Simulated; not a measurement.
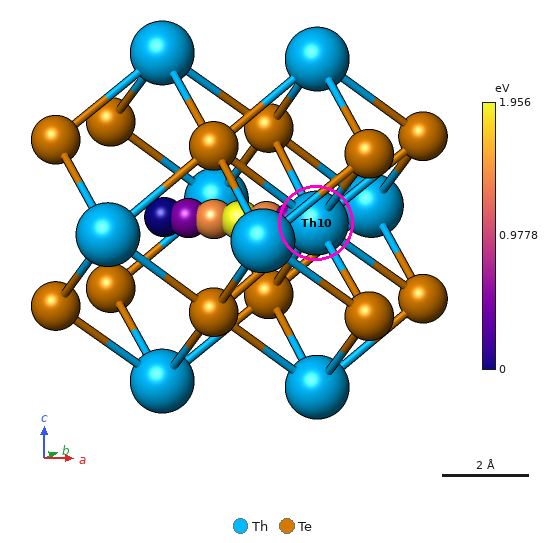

A nudged-elastic-band calculation for a defect cell of composition Th$_{11}$Te$_{12}$ (23 atoms in the cell). Images are numbered from 0 (start) to 6 (end). The start is drawn whole; smaller spheres mark the moving atoms (Th) in the later images, joined by lines and coloured by the energy of the image relative to the start. A ball-and-stick model of the atoms within 5.5 Å of the middle of the path, seen slightly off an axis. The moving atom is ringed, with any periodic copies. Bonds to atoms that aren't drawn are left out.

Method: DFT PBE, scalar-relativistic, plane waves, PAW. Run with plane-wave cutoff 420 eV; k-point mesh 2 × 2 × 2; Gaussian smearing 0.05 eV; 5 movable images; climbing image.

### Describe the path and its energy.

It is a vacancy jump: a nearby atom moves into the empty site and leaves its own site empty. A Th atom travels furthest, 3.75 Å from end to end, along −a, on a straight line. At the highest image its nearest neighbour (Te) is 3.00 Å away, against 3.32 Å at the start, and the surrounding atoms stand up to 0.24 Å off the mean of their end positions. The barrier is about 1.96 eV in both directions, with image 3 at the top; the ends have the same energy. The band is converged.

Limits of the set-up: the k-point mesh may be coarse for a cell with partly filled bands; the periodic images lie only 7.7 Å apart, so the values are limited by the cell's size.

Cost: 7.7 min on 8 threads of Arm Neoverse V2, on a shared host, peak memory 7.9 GiB.
